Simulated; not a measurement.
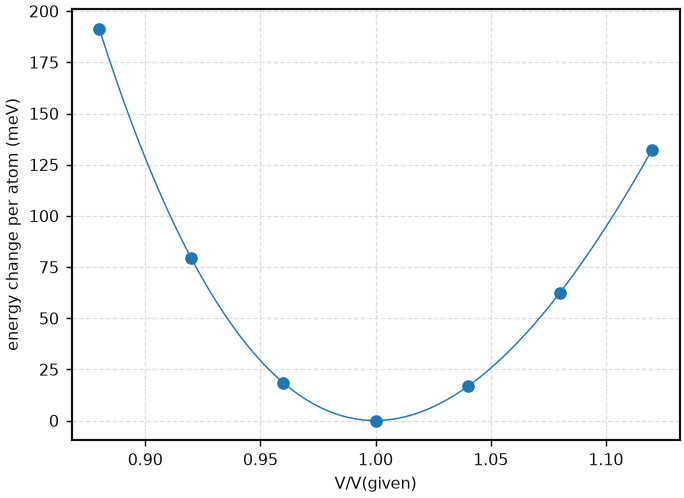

The figure shows the energy change per atom against V/V(given).

Method: plane-wave DFT, scalar-relativistic PAW made under PBE with cores redone for the functional, no dispersion; the given relaxed cell is scaled uniformly, energy at zero smearing counts from the unscaled cell, pressure at the given Fermi-Dirac smearing is positive in compression. Level: RPBE, no spin polarisation.

Q: For which of these solids was it computed?
A. Sr, Fm-3m (No. 225), 58.4 Å³/atom
B. C, P6_3/mmc (No. 194), 12.8 Å³/atom
C. Ta, Fm-3m (No. 225), 19.2 Å³/atom
D. Se, P3_121 (No. 152), 54.2 Å³/atom

A: C, Ta: energy change per atom from 0 meV to 192 meV, V0 19.15 Å³/atom, B0 183 GPa. The others give: Se, energy change per atom from 0.00 meV to 68.43 meV, V0 54.18 Å³/atom, B0 22.6 GPa; Sr, energy change per atom from 0.00 meV to 32.84 meV, V0 58.34 Å³/atom, B0 10.8 GPa; C, energy change per atom from 0 meV to 130 meV, V0 12.83 Å³/atom, B0 187 GPa.

For C, limits of the calculation: bonds stretch with the cell, so the curve is stiffer than the relaxed crystal; no dispersion: the cell expands far past the measured one.

For Se, limits of the calculation: bonds stretch with the cell, so the curve is stiffer than the relaxed crystal; no dispersion: the cell expands far past the measured one.

Time and hardware: 28 timed runs behind this (RPBE equation of state) took 0.73 to 2.7 s of wall time each (median 1.8 s), on 2 to 4 threads (processor not recorded). The program was a development build.
